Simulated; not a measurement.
Sb

The calculation's input:

```
crystal:
  lattice:
    - [5.6644574053, 3.2703760078, 1.9631141363]
    - [-5.6644574053, 3.2703760078, 1.9631141363]
    - [0.0, -6.5407520155, 1.9631141363]
  atoms:
    - { symbol: Sb, position: [0.4392096311, 0.2657001354, 0.9884310341] }
    - { symbol: Sb, position: [0.9884310341, 0.4392096311, 0.2657001354] }
    - { symbol: Sb, position: [0.2657001354, 0.9884310341, 0.4392096311] }
    - { symbol: Sb, position: [0.5607903689, 0.7342998646, 0.0115689659] }
    - { symbol: Sb, position: [0.0115689659, 0.5607903689, 0.7342998646] }
    - { symbol: Sb, position: [0.7342998646, 0.0115689659, 0.5607903689] }
basis:
  ecutwfc: 420
kpoints:
  mp_grid: { grid: [6, 6, 6] }
hamiltonian:
  xc: pbe
scf:
  occupations: { method: gaussian, width: 0.02 }
output:
  forces: true
  stress: true
  eigenvalues: true
  write_density: true
  write_potential: true
  elf: true
  volumetric_format: npy
relax:
  adjacent_minimum: "off"
  f_tol: 0.01
  max_steps: 30
  cell: { stress_tol: 0.1, fix: [volume] }
```

Run with:

```sh
dft run input.yaml --threads 1 --pin off --max-ram 2560MiB --backend cpu --events-out ev --progress --plain --runs-dir out
```

Below, planes, directions and counts refer to the conventional cell (a = 11.36 Å, b = 11.36 Å, c = 5.85 Å, α = 90.00°, β = 90.00°, γ = 120.00°).

The fields are those of the run's last geometry, not of the input's.

Space group R-3; a structure generated by program, which may or may not match a known phase; changed on purpose from its base cell (volume × 1.03, shape and atoms relaxed).

Method: DFT PBE, scalar-relativistic, plane waves, PAW.

Predict the valence pseudo-density and electron localisation function between the atoms.

Answer. Sb–Sb (2.89 Å): ρ is about 0.36 e/Å³ halfway; the ELF peaks at about 0.70 between the atoms.

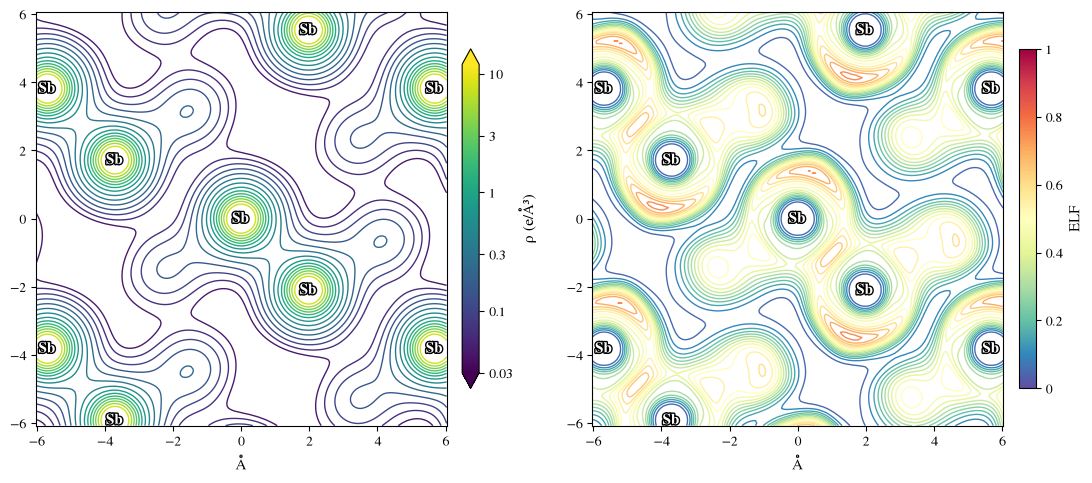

Computed valence pseudo-density and electron localisation function on the (011̄) plane of the conventional cell, in this order. 

In a PAW calculation such maps are meaningful between the atoms, not at the nuclei.

A run of the PBE fixed-volume relaxation behind this (6 atoms in its input) took 4.5 min of wall time on one thread of Arm Neoverse N1, with a peak memory of 0.65 GiB. The host was shared, and the program was a development build.
